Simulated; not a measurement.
Input

```
crystal:
  lattice:
    - [3.73894092, 0.0, 0.0]
    - [-1.86947046, 3.2380178199, 0.0]
    - [0.0, 0.0, 5.5709992036]
  atoms:
    - { symbol: Pt, position: [0.0, 0.0, 0.0], spin: 0.05 }
    - { symbol: Pt, position: [0.0, 0.0, 0.5], spin: 0.05 }
    - { symbol: S, position: [0.3333333333, 0.6666666667, 0.25] }
    - { symbol: S, position: [0.6666666667, 0.3333333333, 0.75] }
basis:
  ecutwfc: 420
  ecutrho_ratio: 4
kpoints:
  mp_grid: { grid: [10, 10, 6] }
  band_path:
    path:
      - [[0.0, 0.0, 0.0], [0.5, 0.0, 0.0], [0.33333333, 0.33333333, 0.0], [0.0, 0.0, 0.0], [0.0, 0.0, 0.5], [0.5, 0.0, 0.5], [0.33333333, 0.33333333, 0.5], [0.0, 0.0, 0.5]]
      - [[0.5, 0.0, 0.5], [0.5, 0.0, 0.0]]
      - [[0.33333333, 0.33333333, 0.5], [0.33333333, 0.33333333, 0.0]]
    npoints: 14
hamiltonian:
  xc: pbe
scf:
  occupations: { method: gaussian, width: 0.05 }
  lower_state_search: "off"
  n_extra_bands: 19
output:
  forces: true
  stress: true
  eigenvalues: true
  populations: true
  dos: { projected: true, de: 0.02, nscf_kmesh: { grid: [15, 15, 9] } }
  bader: true
  write_density: true
  write_potential: true
  elf: true
  volumetric_format: npy
magnetization:
  spin_polarized: true
checkpoint:
  read: start.run
  write: ck
  compress: false
  write_wavefunctions: false
  write_every: 100000
```

Command:

```sh
dft run input.yaml --threads 2 --pin off --max-ram 2662MiB --backend cpu --events-out ev --progress --plain --runs-dir out
```

Below, planes, directions and counts refer to the conventional cell (a = 3.74 Å, b = 3.74 Å, c = 5.57 Å, α = 90.00°, β = 90.00°, γ = 120.00°).

Space group P6₃/mmc; started from the NiAs prototype, which need not be the ambient phase; the program warned that a starting moment wasn't kept; spin-polarised, but the moments vanished.

All numbers below come from DFT PBE, scalar-relativistic, plane waves, PAW.

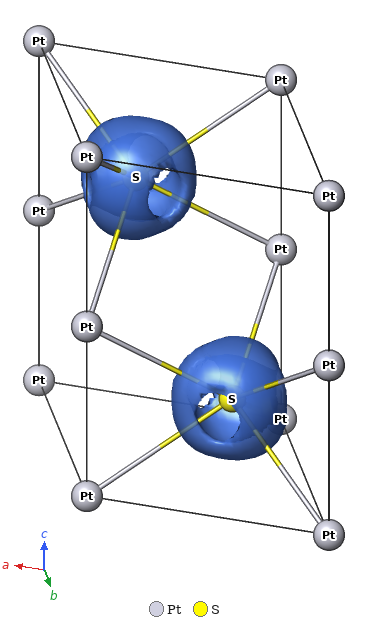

PtS. Isosurface of the ELF at 0.8 (blue), seen at an oblique angle. Core shells and regions of very low density are left out. Sticks mark near contacts.

### Where are the electrons localised?

The surface consists of two regions wrapped around S (the valence shell of each), counted in one cell of 4 atoms. Regions shared between cells count once. Along the contacts the grid gives the following. Pt–S (2.57 Å): the ELF peaks at about 0.85 in the valence shell of S, 0.8 Å from its nucleus, and drops to about 0.25 between the two atoms.

### Which way does charge flow, and how much by Bader's partition?

Electrons move from Pt towards S. Bader charges: Pt +0.23 and S −0.23 e.

Cost: the run behind this (4 atoms in its input, 3 SCF iterations) took 16 s of wall time on 2 threads of AMD EPYC 9R45 (Zen 5), with a peak memory of 0.72 GiB. The host was shared, and the program was a development build.
